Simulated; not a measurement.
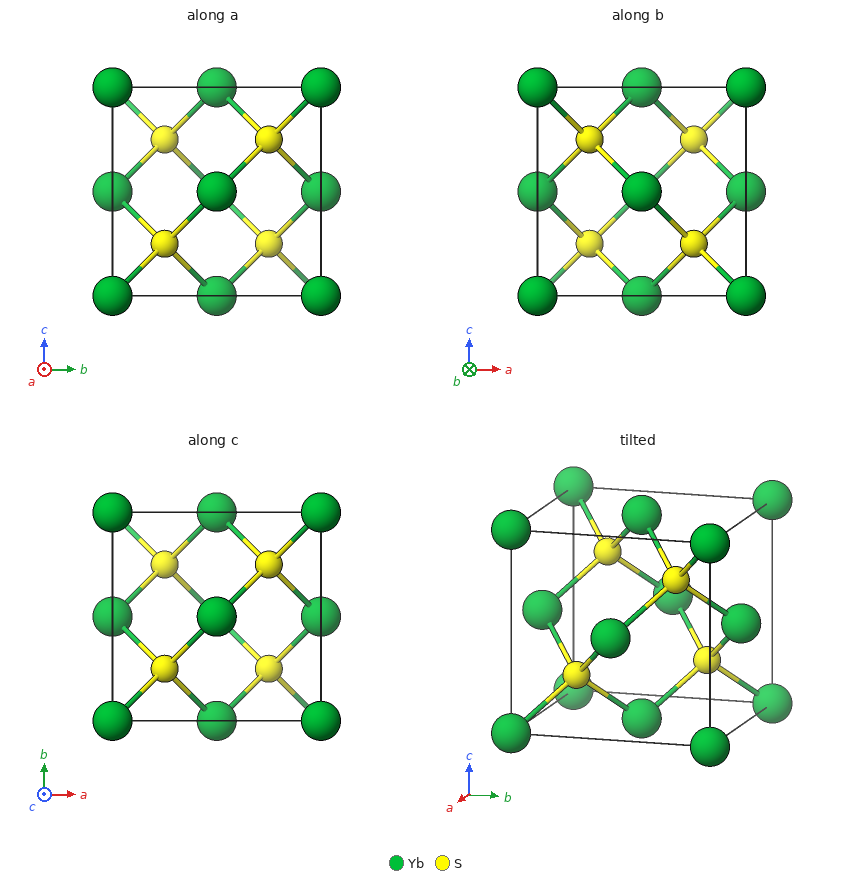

The figure gives a ball-and-stick picture of the atoms, viewed along the a axis, along the b axis, along the c axis and slightly off an axis. One conventional unit cell is framed, with atoms on its boundary repeated.

Lattice parameters: a = 6.2386 Å, b = 6.2386 Å, c = 6.2386 Å, α = 90.000°, β = 90.000°, γ = 90.000°.

Transcribe the picture into a CIF with its space group and independent sites.

Answer.
```cif
data_structure
_symmetry_space_group_name_H-M 'F -4 3 m'
_symmetry_Int_Tables_number 216
_cell_length_a 6.2386
_cell_length_b 6.2386
_cell_length_c 6.2386
_cell_angle_alpha 90.000
_cell_angle_beta 90.000
_cell_angle_gamma 90.000
_cell_volume 242.81
loop_
_atom_site_label
_atom_site_type_symbol
_atom_site_symmetry_multiplicity
_atom_site_Wyckoff_symbol
_atom_site_fract_x
_atom_site_fract_y
_atom_site_fract_z
_atom_site_occupancy
Yb1 Yb 4 a 0.0000 0.0000 0.0000 1
S1 S 4 d 0.2500 0.2500 0.7500 1
```

Its origin is a structure type filled with these elements by a generator (whether the compound takes this form wasn't checked). Earlier steps of the study may have refined or changed the cell and positions. It went into a calculation with the program.

The PBE single point behind this (4 atoms in its input) took 26 s of wall time on 2 threads (processor not recorded). The command was `dft run input.yaml --threads 2 --pin off --max-ram 2662MiB --backend cpu --events-out ev --progress --plain --runs-dir out`. The program was a development build.
